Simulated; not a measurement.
Band-structure calculation of Ca

Ca (P6/mmm, 1 atom in the cell), computed with DFT, PBE, PAW with the program's default frozen-core files, scalar-relativistic, no spin polarisation.

It belongs to a series of runs on one base structure; here: volume scaled by 1, PAW files. Figures and captions count atoms from 1; the log counts them from 0 in places.

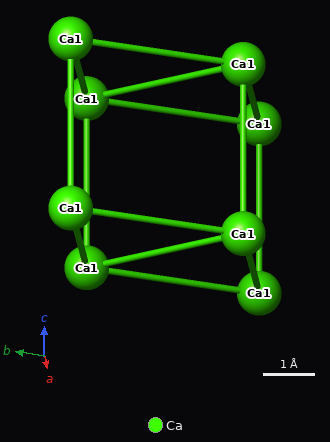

Fig. 1: The structure (ball-and-stick view of the cell of the calculation, seen at an oblique angle; atoms are numbered from 1 in the order of the input).

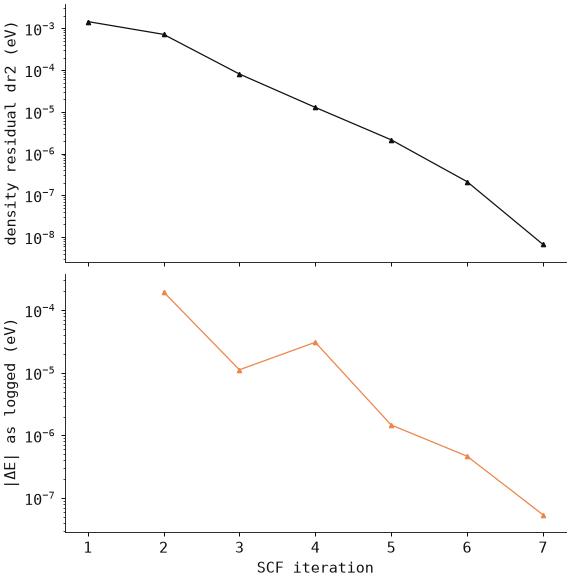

Fig. 2: Convergence of the self-consistent field: density residual dr2 and size of the energy change against the SCF iteration. The residual falls at every step.

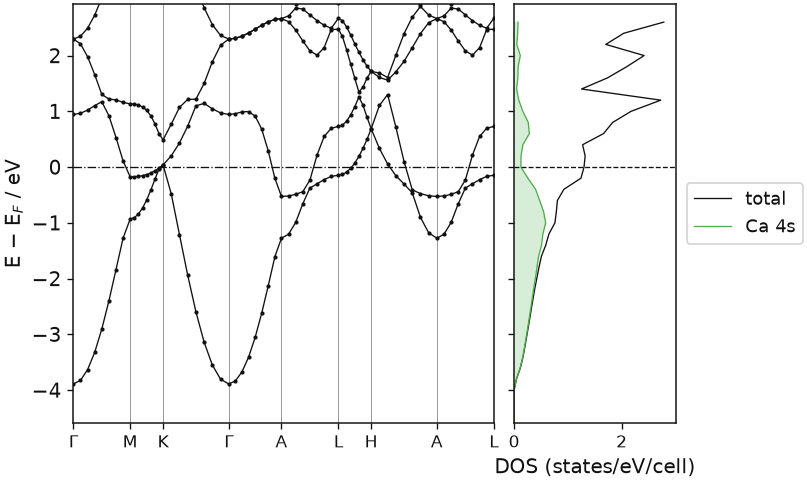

Fig. 3: Band structure along Γ–M–K–Γ–A–L–H–A–L and density of states (projected on Löwdin-orthogonalised atomic shells), with energies from the Fermi level. Bands cross the Fermi level: a metal at this level of theory.

The input and output of the run follow.

### Input
```yaml
crystal:
  lattice:
    - [3.7580036327, 0.0, 0.0]
    - [-1.8790018163, 3.2545266134, 0.0]
    - [0.0, 0.0, 3.514256401]
  atoms:
    - { symbol: Ca, position: [0.0, 0.0, 0.0] }
kpoints:
  mp_grid: { grid: [12, 12, 11] }
  band_path:
    path:
      - [0.0, 0.0, 0.0]
      - [0.5, 0.0, 0.0]
      - [0.3333333333, 0.3333333333, 0.0]
      - [0.0, 0.0, 0.0]
      - [0.0, 0.0, 0.5]
      - [0.5, 0.0, 0.5]
      - [0.3333333333, 0.3333333333, 0.5]
      - [0.0, 0.0, 0.5]
      - [0.5, 0.0, 0.5]
    npoints: 8
scf:
  occupations: { method: fermi_dirac, width: 0.08 }
hamiltonian:
  xc: pbe
  pseudopotentials: { kind: paw }
output:
  forces: true
  stress: true
  eigenvalues: true
  populations: true
  dos: { projected: true, de: 0.2, e_range: [-14, 8] }
```

Launch command:
```bash
dft run input.yaml --threads 1 --pin off --max-ram 2048MiB --backend cpu --events-out ev --progress --plain --runs-dir out
```

### Log
```
Engine: dft, aarch64-unknown-linux-gnu
Pseudopotentials: kind: paw
Pseudopotential: Ca, paw, valence charge 10, recommended cutoff 420 eV (normal), Ca.paw
Functional definition: PBE
  parameter kappa = 0.804
  parameter beta = 0.06672455060314922
  exchange = pbe_x(kappa = kappa, mu = beta*pi^2/3)
  correlation = pbe_c(beta = beta)
Crystal: 1 atoms, lattice volume = 42.981 Å³
Basis set: ecut = 420 eV, 851 PW (Γ), exchange–correlation on 54×54×48 points (8 copies of the dense FFT grid, shifted against one another)
Bands: 9, of which v1, the nominal top of the filled ones, is band 5 counted from 1 (4 counted from 0)
Symmetry: 24 space group operations
Space group: P6/mmm (ITA 191), of the structure as read, at distance tolerance 3.5e-5 Å
k-points: 114 of 1584
Non-local potential: Ca, projectors of the file, l = 0: 3, l = 1: 2, l = 2: 2
PAW form: soft (Blöchl's): semilocal exchange-correlation on the pseudo side does not see the compensation charge
PAW one-centre angular grid: Ca, 110 points (default); XC on 64 Gauss nodes
Initial density: superposition of atomic densities (neutral atoms: chi_scale 0, normalization atom), corrected by the library's trained network
Initial wavefunctions: pseudopotential atomic-orbital guess
Functional: x = pbe(κ = 0.804, μ = 0.2195149727645171), c = pbe(β = 0.06672455060314922)
SCF iter   1: F=—  HF=-1816.644499 eV  |F-HF|=—  |Δ(HF+E_count)|=         —  Δρ=1.50e-3  dr2=1.46e-3  ethr=1.77e-3  ⟨swp⟩=5.9  Hψ=8400  notcnv=0
preconditioner: auto → none  [metal: Δε(μ)=0.019 eV  Ē_g=3.331 eV  σ=0.080 eV  W_gap=0.06  n_scr=8 (ndim 8)  ℏωp=8.0 eV  f_vac=0.000  D(μ)=1.35/eV (n_scr^D=8)  sad-step TF]
SCF iter   2: F=—  HF=-1816.644696 eV  |F-HF|=—  |Δ(HF+E_count)|=   1.97e-4  Δρ=9.81e-4  dr2=7.20e-4  ethr=1.46e-5  ⟨swp⟩=1.7  Hψ=2171  notcnv=0
SCF iter   3: F=—  HF=-1816.644708 eV  |F-HF|=—  |Δ(HF+E_count)|=   1.12e-5  Δρ=3.02e-4  dr2=8.07e-5  ethr=7.20e-6  ⟨swp⟩=1.5  Hψ=1099  notcnv=0
SCF iter   4: F=—  HF=-1816.644677 eV  |F-HF|=—  |Δ(HF+E_count)|=   3.08e-5  Δρ=1.21e-4  dr2=1.28e-5  ethr=8.07e-7  ⟨swp⟩=2.2  Hψ=1411  notcnv=0
SCF iter   5: F=—  HF=-1816.644675 eV  |F-HF|=—  |Δ(HF+E_count)|=   1.47e-6  Δρ=4.77e-5  dr2=2.14e-6  ethr=1.28e-7  ⟨swp⟩=2.3  Hψ=1509  notcnv=0
SCF iter   6: F=—  HF=-1816.644675 eV  |F-HF|=—  |Δ(HF+E_count)|=   4.66e-7  Δρ=1.50e-5  dr2=2.13e-7  ethr=2.14e-8  ⟨swp⟩=1.0  Hψ=1026  notcnv=0
SCF iter   7: F=-1816.644675 eV  HF=-1816.644675 eV  |F-HF|=2.34e-9  |Δ(HF+E_count)|=   5.41e-8  Δρ=2.67e-6  dr2=6.68e-9  ethr=1.00e-9  ⟨swp⟩=4.0  Hψ=3127  notcnv=0
SCF 1 converged in 7 iterations: F = -1816.644675 eV  dr2 = 6.68e-9
  greatest PAW one-centre occupation: 0.996 electrons in one spin orbital (limit 2), on the Ca atom at site 0 (counted from 0), in its partial waves of l = 0
NSCF: frozen V_eff on 65 k-points
SCF converged after 7 iterations
Free energy (F): -1816.644675 eV
Harris-Foulkes:  -1816.644675 eV  (|F-HF|=2.34e-9)
Internal energy: -1816.616244 eV  (E = F + TS)
E sigma→0 (E₀):  -1816.630459 eV
Entropy (-TS):   -0.028431 eV (-28.431 meV/atom)
Fermi energy:    4.750004 eV
--- Per-component energies (eV) ---
  E_band       = -177.861106
  E_kinetic    = 275.638860
  E_local      = -864.355117  (includes V_loc(G=0)·N_el)
  E_nonlocal   = 63.717707
  E_hartree    = 290.476814
  E_xc         = -135.856313
  E_vxc        = -169.335054  (∫ρ·V_xc dr)
  E_paw        = -858.259140  (= ΣΔE_a)
  E_vpaw       = -64.480159  (= ΣTr[D̂ρ^β])
  E_aug_tail   = -0.000006  (compensation charges beyond the density's cutoff)
  E_ewald      = -587.979049
  E_smearing   = -0.028431  (= −TS)
  E_closure    = 0.000000  (closes the sum)
  Σ components = -1816.644675   (vs F -1816.644675, Δ=0.00e0)
--- Forces (eV/Å), atoms counted from 1 ---
  atom   1  Ca    -0.00000000    -0.00000000     0.00000000
  max |Σ_I F_I| component: 8.22e-33 eV/Å
--- Stress (GPa, compression-positive) ---
        0.007541      -0.000000       0.000000
       -0.000000       0.007541       0.000000
        0.000000       0.000000       0.000373
  P = ⅓ Tr σ = 0.0052 GPa (0.052 kbar)
--- Band table (eV; the first three rows and the last of 114) ---
  k-point 0: bands = ["-37.3861", "-18.2927", "-18.2927", "-18.2795", "0.8585", "5.6931", "7.0465", "7.0465", "8.8949"]
  k-point 1: bands = ["-37.3847", "-18.2961", "-18.2913", "-18.2913", "0.9734", "5.7214", "7.0735", "7.0735", "8.7825"]
  k-point 2: bands = ["-37.3809", "-18.3405", "-18.2876", "-18.2876", "1.3096", "5.7475", "7.1477", "7.1477", "8.5069"]
  k-point 113: bands = ["-37.3521", "-18.4518", "-18.3797", "-18.3797", "5.4147", "5.4147", "6.4976", "6.4976", "8.6766"]
--- Löwdin populations: 1 site ---
  site symbol       q [e]
     0     Ca      9.3518
  spilling = 0.064824 (of n_electrons = 10.000000)
```

### File populations.tsv
```
# site	symbol	l	j	q
# orbitals = lowdin
# n_electrons = 10.000000
# spilling = 0.064824
0	Ca	0_3S	-	1.995521
0	Ca	0_4S	-	1.358531
0	Ca	1_3P	-	5.997711
```

### Results in brief

```tsv
quantity	value
outcome	converged
space group (tolerance 0.01 Å)	P6/mmm (191)
electrons treated	10
free energy	−1816.6447 eV
Fermi energy	4.750 eV
pressure	0.01 GPa
electronic character	metal
largest force (length of the vector)	under 0.001 eV/Å
hardware	1 thread of Arm Neoverse V1, 24 GiB of memory available, shared host
wall time	3.4 s
peak memory	0.3 GiB
```
